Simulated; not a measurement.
System: Tl.

Input

```
crystal:
  lattice:
    - [0.0, 3.6382731822, 3.6382731822]
    - [3.6382731822, 0.0, 3.6382731822]
    - [3.6382731822, 3.6382731822, 0.0]
  atoms:
    - { symbol: Tl, position: [0.125, 0.125, 0.125] }
    - { symbol: Tl, position: [0.875, 0.875, 0.875] }
hamiltonian:
  xc: revpbe
  pseudopotentials:
    kind: paw
    paw:
      Tl: "pseudopotentials/Tl.paw"
basis:
  ecutwfc: 420
  fft_grid_basis: typed
kpoints:
  mp_grid: { grid: [12, 12, 12], shift: [0, 0, 0] }
magnetization:
  spin_polarized: false
scf:
  occupations: { method: fermi_dirac, width: 0.1 }
output:
  stress: true
  write_density: true
  write_potential: true
  elf: true
  volumetric_format: npy
```

Below, planes, directions and counts refer to the conventional cell (a = 7.28 Å, b = 7.28 Å, c = 7.28 Å, α = 90.00°, β = 90.00°, γ = 90.00°).

Space group Fd-3m; set up as Tl, diamond; a generated structure, not necessarily the stable one; a base cell at its own volume.

Computed with DFT, revPBE, plane waves (420 eV) with PAW, scalar-relativistic.

Predict the valence pseudo-density and electron localisation function between the atoms.

Tl–Tl (3.15 Å): ρ is about 0.18 e/Å³ halfway; the ELF is about 0.25 at the midpoint (no localised pair shows between them).

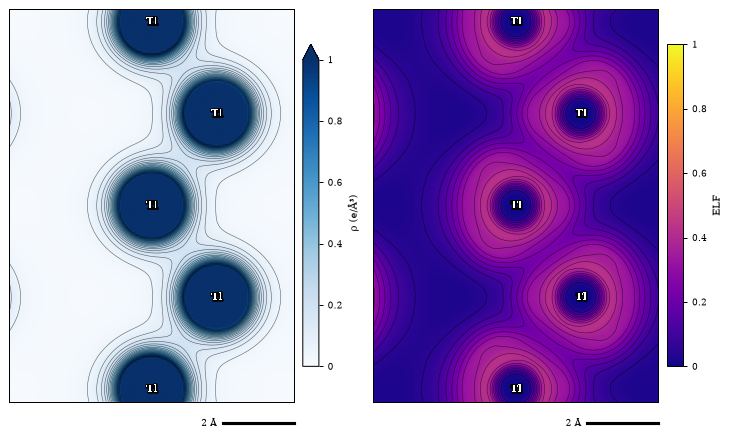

Computed valence pseudo-density and electron localisation function on the (011) plane of the conventional cell, in this order. 

The density is the valence pseudo-density of a PAW calculation; it isn't the true density close to the nuclei.

Cost: the revPBE equation of state behind this (2 atoms in its input) took 5.4 s of wall time on 2 threads (processor not recorded). The program was a development build.
